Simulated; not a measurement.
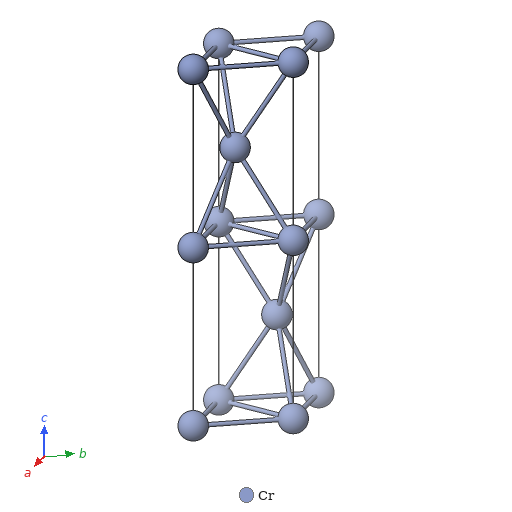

System: Cr, space group P6_3/mmc (No. 194). The picture shows the conventional cell.

The given structure:
```cif
data_structure
_symmetry_space_group_name_H-M 'P 1'
_symmetry_Int_Tables_number 1
_cell_length_a 2.5205
_cell_length_b 2.5205
_cell_length_c 8.9521
_cell_angle_alpha 90.000
_cell_angle_beta 90.000
_cell_angle_gamma 120.000
_cell_volume 49.25
loop_
_atom_site_label
_atom_site_type_symbol
_atom_site_fract_x
_atom_site_fract_y
_atom_site_fract_z
_atom_site_occupancy
Cr1 Cr 0.00000 0.00000 0.00000 1
Cr2 Cr 0.00000 0.00000 0.50000 1
Cr3 Cr 0.33333 0.66667 0.25000 1
Cr4 Cr 0.66667 0.33333 0.75000 1
```

Input of one of the runs behind the figure:
```
crystal:
  lattice:
    - [2.486408175, 0.0, 0.0]
    - [-1.2432040875, 2.1532926438, 0.0]
    - [0.0, 0.0, 8.831102648]
  atoms:
    - { symbol: Cr, position: [0.0, 0.0, 1.0] }
    - { symbol: Cr, position: [1.0, 1.0, 0.5] }
    - { symbol: Cr, position: [0.3333333333, 0.6666666667, 0.25] }
    - { symbol: Cr, position: [0.6666666667, 0.3333333333, 0.75] }
hamiltonian:
  xc: blyp
  pseudopotentials:
    kind: paw
    paw:
      Cr: "pseudopotentials/Cr.paw"
basis:
  ecutwfc: 420
  fft_grid_basis: typed
kpoints:
  mp_grid: { grid: [16, 16, 4], shift: [0, 0, 0] }
magnetization:
  spin_polarized: false
scf:
  occupations: { method: fermi_dirac, width: 0.1 }
  lower_state_search: "off"
output:
  stress: true
```

Computed with an electronic-structure code: plane-wave DFT, scalar-relativistic PAW made under PBE with cores redone for the functional, no dispersion; the given relaxed cell is scaled uniformly, energy at zero smearing counts from the unscaled cell, pressure at the given Fermi-Dirac smearing is positive in compression. Level: BLYP, no spin polarisation.

- wave cutoff: 420 eV
- smearing width: 0.1 eV
- k mesh: 16×16×4

V(given) is 12.31 Å³/atom.

Describe the result: the energy change per atom and pressure against V/V(given). The V/V(given) takes the values 0.88, 0.92, 0.96, 1.00, 1.04, 1.08, 1.12.

A third-order Birch–Murnaghan fit gives V0 = 12.29 Å³/atom, B0 = 216 GPa and B′ = 4.2. The energy change per atom is 144 meV at V/V(given) 0.88 and 101 meV at 1.12; the lowest computed point is at V/V(given) 1.00 (0 meV). The pressure falls from 35.82 GPa at V/V(given) 0.88 to −19.02 GPa at 1.12, and changes sign near 1.00.

```json
{"V/V(given)": "0.88", "energy change per atom (meV)": "144", "pressure (GPa)": "35.82"}
{"V/V(given)": "0.92", "energy change per atom (meV)": "58", "pressure (GPa)": "21.31"}
{"V/V(given)": "0.96", "energy change per atom (meV)": "13", "pressure (GPa)": "9.54"}
{"V/V(given)": "1.00", "energy change per atom (meV)": "0", "pressure (GPa)": "0.00"}
{"V/V(given)": "1.04", "energy change per atom (meV)": "14", "pressure (GPa)": "-7.73"}
{"V/V(given)": "1.08", "energy change per atom (meV)": "49", "pressure (GPa)": "-13.98"}
{"V/V(given)": "1.12", "energy change per atom (meV)": "101", "pressure (GPa)": "-19.02"}
```

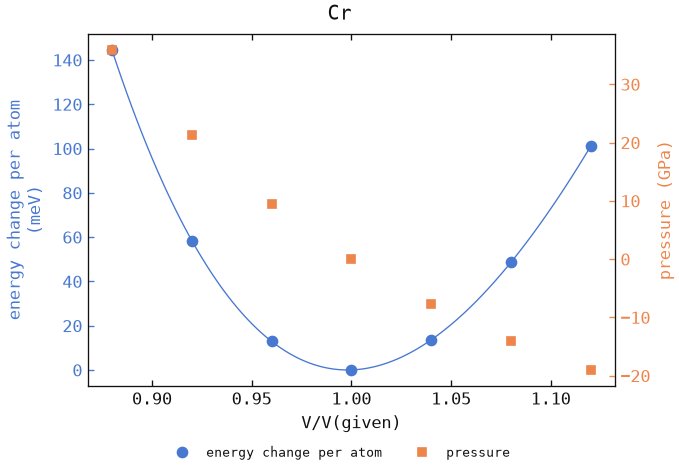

Limits of the calculation: held non-magnetic: a magnetic state may lie lower.

Time and hardware: 7 timed runs behind this (BLYP equation of state; inputs of 4 atoms) needed 4 to 6.9 s of wall time each (median 5 s), on 2 threads of Arm Neoverse V1. The hosts were shared, so the times are rough. The program was a development build.
